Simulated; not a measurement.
System: BaF₂, space group Fm-3m (No. 225) (cell built by us, not taken from a database).

Starting cell:
```xyz
3
Lattice="0.0000 3.0681 3.0681 3.0681 0.0000 3.0681 3.0681 3.0681 0.0000" Properties=species:S:1:pos:R:3 pbc="T T T"
Ba    0.0000    0.0000    0.0000
F     1.5341    1.5341    1.5341
F     4.6022    4.6022    4.6022
```

How it was computed, with an electronic-structure code: plane-wave density functional theory, PAW datasets, Gaussian smearing 0.05 eV: harmonic lattice thermodynamics at fixed volume from displacements in the supercell given; kB is Boltzmann's constant. Level: PBEsol, no spin polarisation.

```csv
setting,value
PAW set,soft_2
wave cutoff,420 eV
k mesh of unit cell,6×6×6
supercell,"(2, 2, 2)"
```

Describe the result: the phonon free energy, phonon entropy and phonon heat capacity against temperature. The temperature takes the values 100, 200, 300, 400, 500, 600, 700, 800, 900, 1000 K.

The phonon free energy falls from 30 meV/atom at temperature 100 K to −374 meV/atom at 1000 K. The phonon entropy rises from 1.199 kB/atom at temperature 100 K to 7.355 kB/atom at 1000 K. The phonon heat capacity rises from 1.781 kB/atom at temperature 100 K to 2.981 kB/atom at 1000 K. The zero point phonon energy is 33.4 meV/atom.

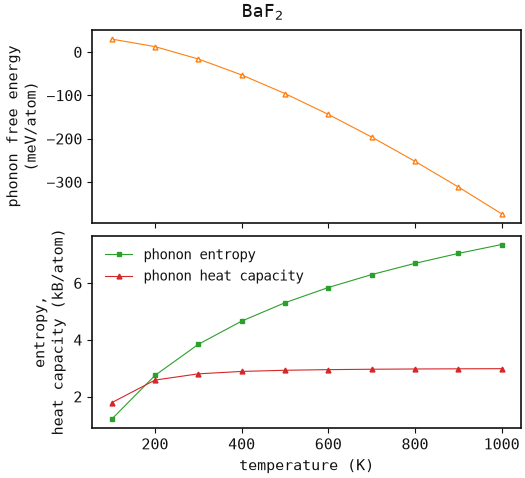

Timing: the PBEsol phonon run behind this needed 20 s of wall time on 4 threads of Arm Neoverse V2, with a peak memory of 1.5 GiB. The command was `dft run input.yaml --threads 4 --pin off --max-ram 8192MiB --backend cpu --events-out ev --progress --plain --runs-dir out`. The host was shared, and the program was a development build.
